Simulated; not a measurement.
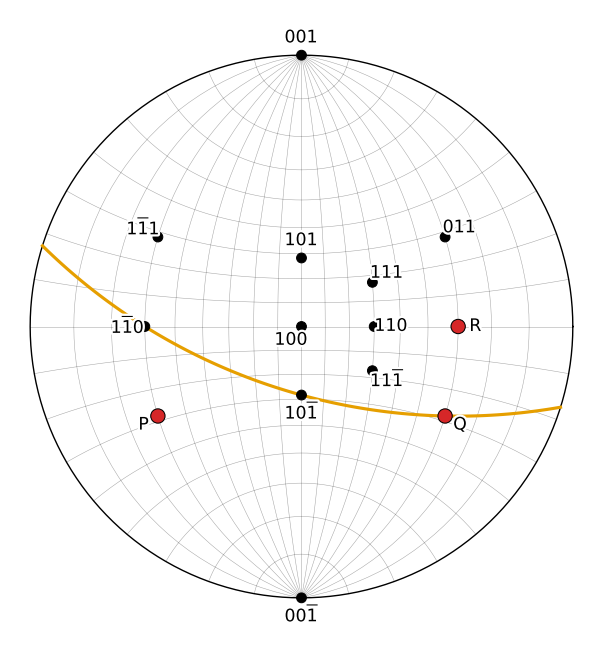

Stereographic projection of plane normals (upper hemisphere) centred on (1 0 0). Crystal: Sm, the end point of a relaxation at fixed volume with the program, DFT r2SCAN, scalar-relativistic, plane waves, PAW; the starting structure was generated, so it need not be a known form of this composition. Geometry calculated from the standardised cell; symmetry tolerance 0.002 Å.

a = 3.870 Å, b = 3.870 Å, c = 6.211 Å, α = 90.00°, β = 90.00°, γ = 120.00°.

> Index the poles marked P, Q, R.

P is (1 −1 −1), in four indices (1 −1 0 −1), 63.9° from the centre; Q is (0 1 −1), in four indices (0 1 −1 −1), 63.9° from the centre; R is (0 1 0), in four indices (0 1 −1 0), 60.0° from the centre.

> Which zone does the coloured great circle trace?

The zone [1 1 1]: its poles satisfy h + k + l = 0.

> What is the angle between the normals of (1 −1 1) and (0 1 −1), and what are their d_hkl = 1/|g|?

127.8°; d = 2.950 Å and 2.950 Å.

Cost: the r2SCAN fixed-volume relaxation behind this (2 atoms in its input) took 5 min of wall time on 2 threads (processor not recorded). The program was a development build.
